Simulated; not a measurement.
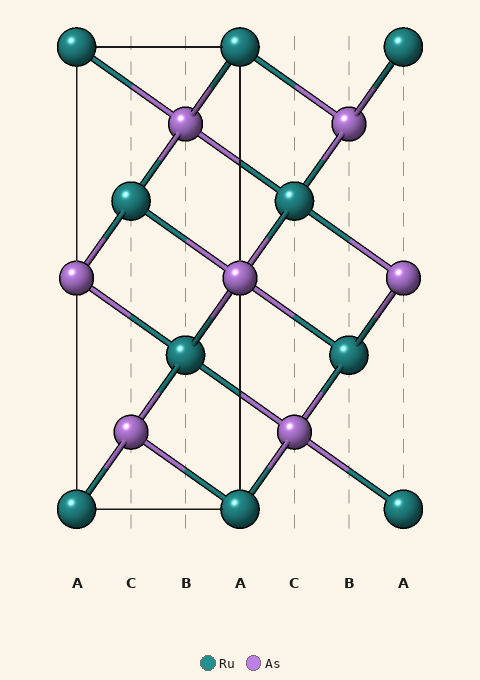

Projection along an edge of the hexagonal mesh, stacking direction [111] upwards. The dashed lines mark the three columns A (0, 0), B (1/3, 2/3) and C (2/3, 1/3). The box is the hexagonal cell of the face-centred cubic lattice. The sequence starts with the first layer at or above the cell's origin.

The compound is AsRu (space group Fm-3m, No. 225), taken as the end point of a relaxation (final pressure about -15 GPa) with the program, DFT, PAW plane waves, pbe; the starting structure was generated, so it need not be a known form of this composition.

List the layers of one repeat.

Answer. Ru(A) – As(C) – Ru(B) – As(A) – Ru(C) – As(B) (six layers in 9.18 Å).

How are the As layers alone stacked?

Answer. As layers alone: CAB, the cubic close-packed type.

Which positions between or in the As layers do the other atoms fill?

Answer. Ru: three octahedral sites, counted in one hexagonal cell.

Heights of the layers:

```tsv
layer	atoms (column)	height (Å)	to next (Å)
1	Ru(A)	0.00	1.53
2	As(C)	1.53	1.53
3	Ru(B)	3.06	1.53
4	As(A)	4.59	1.53
5	Ru(C)	6.12	1.53
6	As(B)	7.65	1.53
```

Run time: the run behind this (2 atoms in its input) took 6.2 s on 2 threads (processor not recorded). The command was `dft run input.yaml --threads 2 --pin off --max-ram 2560MiB --backend cpu --events-out ev --progress --plain --runs-dir out`. The program was a development build.
